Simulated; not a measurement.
System: zincblende AgF, space group F-43m (No. 216), 2 atoms in the primitive cell, relaxed with r2SCAN; unstrained, cubic a = 5.348 Å. The cell is strained along z with the other two lengths held; symmetry fixes the atoms. Points keep the names of the unstrained cell; those that the strain makes unlike carry their directions on the cubic axes x, y, z. r2SCAN, built-in PAW set, no spin polarisation, no spin-orbit coupling, 8×8×8 k mesh, 500 eV cutoff, Fermi-Dirac smearing of 0.02 eV.

At 0 % the lowest conduction levels at the points plotted lie 0.41 eV (Γ), 5.01 eV (L), 6.13 eV (X [100]/[010]) and 6.13 eV (X [001]) above the valence top at Γ.

> How does each level move from −3.29 % to +1.65 %?

Γ rises by 0.18 eV, L falls by 0.04 eV, X [100]/[010] rises by 0.09 eV and X [001] falls by 0.09 eV. Unstrained, the X points are equivalent. At −3.29 % the lowest conduction level is 6.05 eV at X [100]/[010] and 6.17 eV at X [001] above the valence top, a splitting of 0.12 eV, or 36 meV for each 1 % of strain on average. The lowest is the one at Γ, over the whole range, so among these points the gap stays direct.

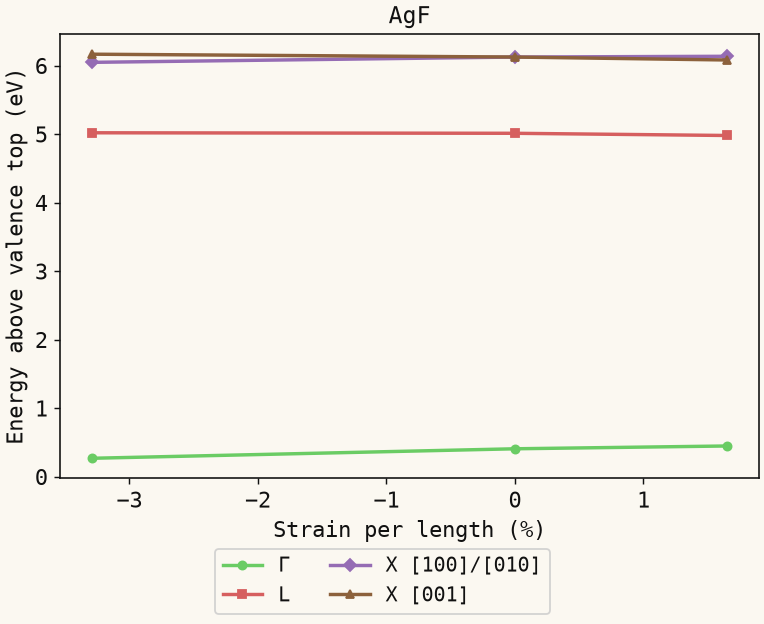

Lowest conduction level at each named k point, counted from the valence-band top at Γ.

| strain | Γ (eV) | L (eV) | X [100]/[010] (eV) | X [001] (eV) |
| --- | --- | --- | --- | --- |
| −3.29 % | 0.27 | 5.02 | 6.05 | 6.17 |
| 0 % | 0.41 | 5.01 | 6.13 | 6.13 |
| +1.65 % | 0.45 | 4.98 | 6.14 | 6.08 |

The strain splits the threefold valence top at Γ, and levels count from its highest part. The PAW data sets were made with another functional. LDA, GGA and most meta-GGA functionals understate gaps. The usual form of AgF is rocksalt.

Cost: 3 timed runs behind this (r2SCAN single point; inputs of 2 atoms) took 2.4 to 3 s of wall time each, on 4 threads of Arm Neoverse V2 or Intel Xeon Platinum 8259CL (Skylake/Cascade Lake), where recorded. Some hosts were shared with other jobs. The program was a development build.
